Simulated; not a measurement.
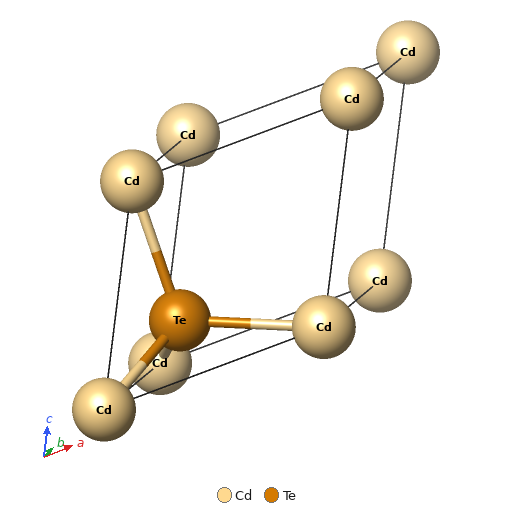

System: CdTe, space group F-43m (No. 216) (cell built by us, not taken from a database). The picture shows the cell.

Structure:
```
CELL_PARAMETERS angstrom
0.00000 3.17960 3.17960
3.17960 0.00000 3.17960
3.17960 3.17960 0.00000
ATOMIC_POSITIONS crystal
Cd 0.00000 0.00000 0.00000
Te 0.25000 0.25000 0.25000
```

Method: proper piezoelectric stress tensor of an insulator from Berry phases at small strains, Voigt columns xx yy zz yz xz xy, Cartesian axes of the cell vectors; plane waves with PAW datasets, Γ-centred k mesh. Level: PBEsol, no spin polarisation.

```csv
setting,value
wave cutoff,420 eV
k mesh,8×8×8
occupations,fixed
pressure,2.9 GPa
ions,relaxed
strain amplitude,0.002
```

Describe the result: the piezoelectric tensor e in Voigt notation.

The largest components, equal in size at 0.148 C/m², are e14, e25 and e36. Three components exceed 1 % of the largest: e14 = 0.148, e25 = 0.148, e36 = 0.148 C/m².

|  | xx | yy | zz | yz | xz | xy |
| --- | --- | --- | --- | --- | --- | --- |
| x | 0.000 | 0.000 | 0.000 | 0.148 | 0.000 | 0.000 |
| y | 0.000 | 0.000 | 0.000 | 0.000 | 0.148 | 0.000 |
| z | 0.000 | 0.000 | 0.000 | 0.000 | 0.000 | 0.148 |

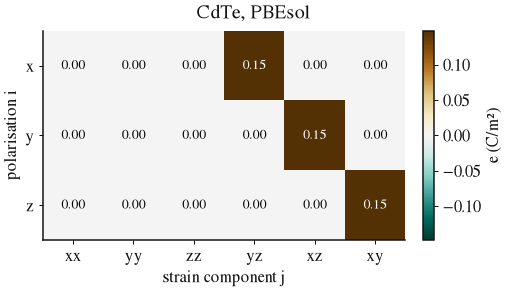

Run time: the PBEsol elastic-constant run behind this (2 atoms in its input) needed 84 s (wall time) on one thread of Intel Xeon 6975P-C (Granite Rapids), with a peak memory of 0.62 GiB. Launch command: `dft run input.yaml --threads 1 --pin off --max-ram 1228MiB --backend cpu --events-out ev --progress --plain --runs-dir out`. The host was shared, so the time is rough. The program was a development build.
